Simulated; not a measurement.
```cif
data_structure
_symmetry_space_group_name_H-M 'P 1'
_symmetry_Int_Tables_number 1
_cell_length_a 5.8687
_cell_length_b 5.8687
_cell_length_c 5.8687
_cell_angle_alpha 90.000
_cell_angle_beta 90.000
_cell_angle_gamma 90.000
_cell_volume 202.13
loop_
_atom_site_label
_atom_site_type_symbol
_atom_site_fract_x
_atom_site_fract_y
_atom_site_fract_z
_atom_site_occupancy
In1 In 0.50000 0.50000 0.00000 1
In2 In 0.00000 0.50000 0.50000 1
In3 In 0.00000 0.00000 0.00000 1
In4 In 0.50000 0.00000 0.50000 1
P1 P 0.25000 0.75000 0.25000 1
P2 P 0.75000 0.75000 0.75000 1
P3 P 0.75000 0.25000 0.25000 1
P4 P 0.25000 0.25000 0.75000 1
```

Space group F-43m; a generated structure, not necessarily the stable one.

Level of theory: DFT LDA, spin-orbit coupling, plane waves, PAW.

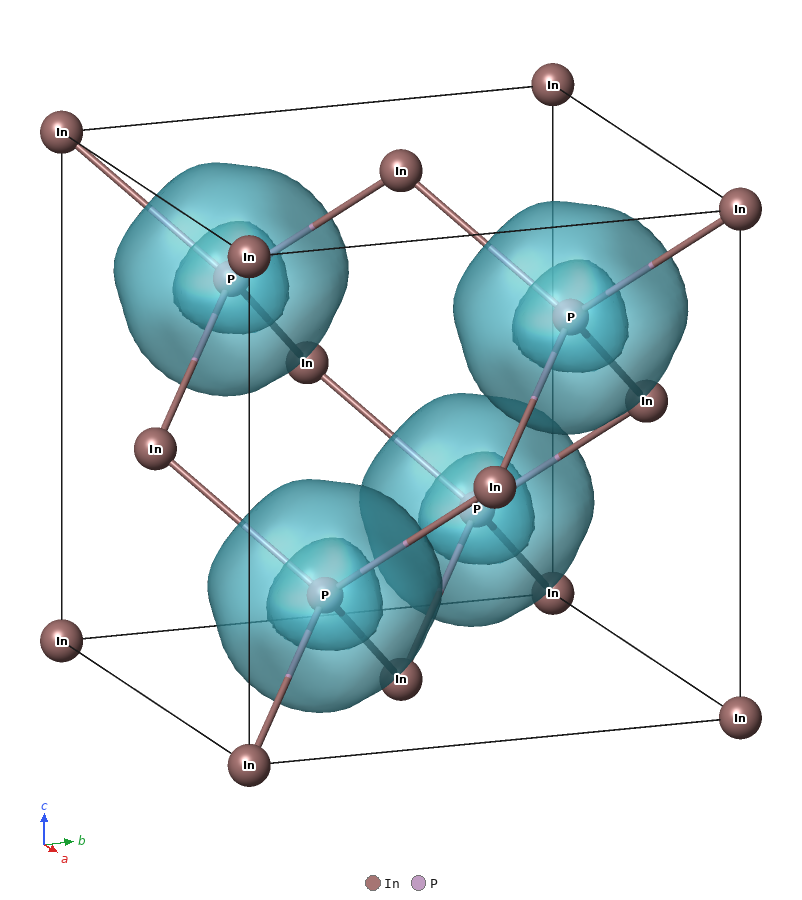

InP. Isosurface of the electron localisation function at 0.65 (cyan), seen slightly off an axis. Only the valence region is drawn (cores and ρ < 0.01 e/Å³ removed). Sticks mark near contacts.

In a PAW calculation such maps are meaningful between the atoms, not at the nuclei.

Identify the bonds, lone pairs and shells in this picture.

Answer. The ELF exceeds this value in four regions wrapped around P (the valence shell of each), counted in one cell of 8 atoms. Regions shared between cells count once.

Values along some short contacts:
In–P (2.54 Å): the ELF peaks at about 0.90 in the valence shell of P, 0.9 Å from its nucleus, and is about 0.55 at the midpoint.

Run time: the LDA single point with spin-orbit coupling behind this (2 atoms in its input) took 6.6 s (wall time) on 4 threads of Arm Neoverse N1, with a peak memory of 0.49 GiB. Command: `dft run input.yaml --threads 4 --pin off --max-ram 8192MiB --backend cpu --events-out ev --progress --plain --runs-dir out`. The host was shared, so the time is rough. The program was a development build.
